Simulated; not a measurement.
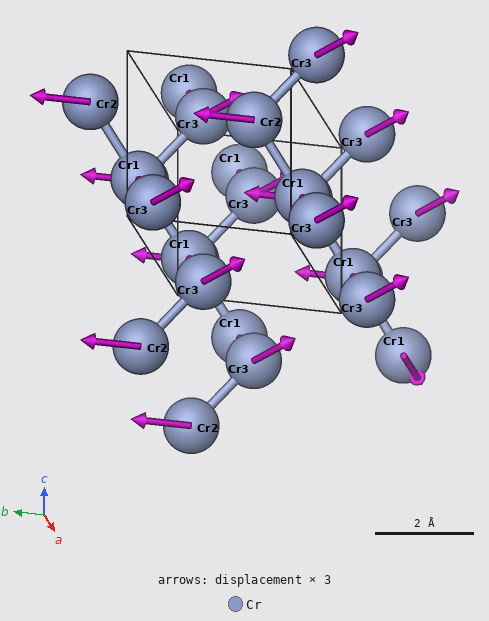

This is a relaxation of solid Cr (built on the trigonal selenium_152 type) (coarse preliminary run). The starting structure is drawn; purple arrows show the displacements (the part carried along by the change of the cell is left out), 3 times their true length.

A ball-and-stick model of the cell of the calculation, repeated 2 × 1 × 1 with one cell outlined, seen from a free direction.

Case: trigonal selenium type (P3_121, No. 152).

Theory: DFT r2SCAN, scalar-relativistic, plane waves, PAW. Set-up: plane-wave cutoff 500 eV; k-point mesh 6 × 6 × 4; occupations gaussian; smearing width 0.1 eV; no spin polarisation; cell and atoms relaxed; force threshold 0.04 eV/Å; at most 70 steps.

> What did the optimiser do to the structure, and how much energy did it gain?

The largest moves relative to the cell, 0.43 Å, are those of Cr1, Cr2 and Cr3. Cr1 goes along +a. The volume changes by −15.2 %, with a = b 3.441 → 3.957 Å (+15.0 %), c 3.904 → 2.505 Å (−35.8 %). Among the contacts that change: Cr1–Cr1 3.904 → 2.505 Å, Cr1–Cr2 1.870 → 2.432 Å, Cr1–Cr2 (another image) 2.708 → 2.432 Å. Bond angles that change, for instance: Cr2–Cr1–Cr3 103.1° → 71.1°. The space group (tolerance 0.01 Å) goes from P3_121 (No. 152) to R-3m (No. 166). After 10 accepted moves (12 points after the start) the energy has fallen by 5.329 eV per cell of the calculation. The largest force component goes from 4.3 to under 0.0001 eV/Å. The pressure goes from 14.45 to −0.05 GPa. The line search rejected the trial step at point 9 of the run, counted from 0. At 1 point the geometry stayed and the basis and grid were re-selected for the new cell (energy shift of 4.3 meV per cell of the calculation at most each time).

Limits of the set-up: the k-point mesh may be coarse for a cell with partly filled bands.

Cost: the r2SCAN cell relaxation behind this (3 atoms in its input) took 25 s on 4 threads (processor not recorded). The program was a development build.
